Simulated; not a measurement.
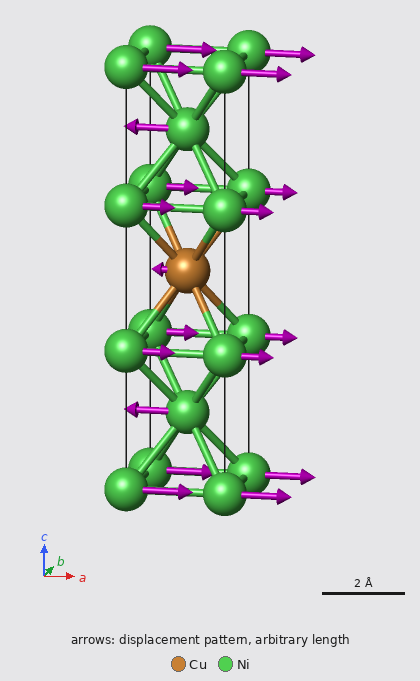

One vibrational mode of a crystal of CuNi5 (a generated structure) at the zone centre. The purple arrows give the relative displacements of the atoms. Style: ball-and-stick. Shown: the cell of the calculation, slightly off an axis.

Computed with DFT PBE, scalar-relativistic, plane waves, PAW.

Input file:
```yaml
crystal:
  lattice:
    - [2.4995385844, 0.0, 0.0]
    - [0.0, 2.4995385844, 0.0]
    - [0.0, 0.0, 10.6208687987]
  atoms:
    - { symbol: Cu, position: [0.5, 0.5, 0.5] }
    - { symbol: Ni, position: [0.0, 0.0, 0.6719744999], spin: 0.57 }
    - { symbol: Ni, position: [0.5, 0.5, 0.8348816555], spin: 0.72 }
    - { symbol: Ni, position: [0.0, 0.0, 0.0], spin: 0.75 }
    - { symbol: Ni, position: [0.5, 0.5, 0.1651183445], spin: 0.72 }
    - { symbol: Ni, position: [0.0, 0.0, 0.3280255001], spin: 0.57 }
basis:
  ecutwfc: 420
kpoints:
  mp_grid: { grid: [14, 14, 4] }
hamiltonian:
  xc: pbe
scf:
  occupations: { method: gaussian, width: 0.2 }
output:
  eigenvalues: true
  populations: true
magnetization:
  spin_polarized: true
phonons:
  method: dfpt
  eigenvectors: true
```

Launched with:
```bash
dft run input.yaml --threads 4 --pin off --max-ram 8192MiB --backend cpu --events-out ev --progress --plain --runs-dir out
```

The frequencies depend somewhat on the k-mesh and the smearing.

> Give the symmetry, activity and frequency of this mode.

This is the E_u mode (doubly degenerate; one member of the set is drawn) at 208 cm⁻¹, optical level 7 of 10, counted from below, infrared-active by symmetry. The Ni (1a) and Ni (2g) sublattices move against the Ni (2h) and Cu sublattices, along a; the kinetic energy is shared as Ni 96 %, Cu 4 %. In this calculation the crystal has no gap, so free carriers would screen its infrared response.

Timing: the PBE phonon run behind this took 13 min of wall time on 4 threads of Arm Neoverse V1, with a peak memory of 4.4 GiB. The host was shared with other jobs. The program was a development build.
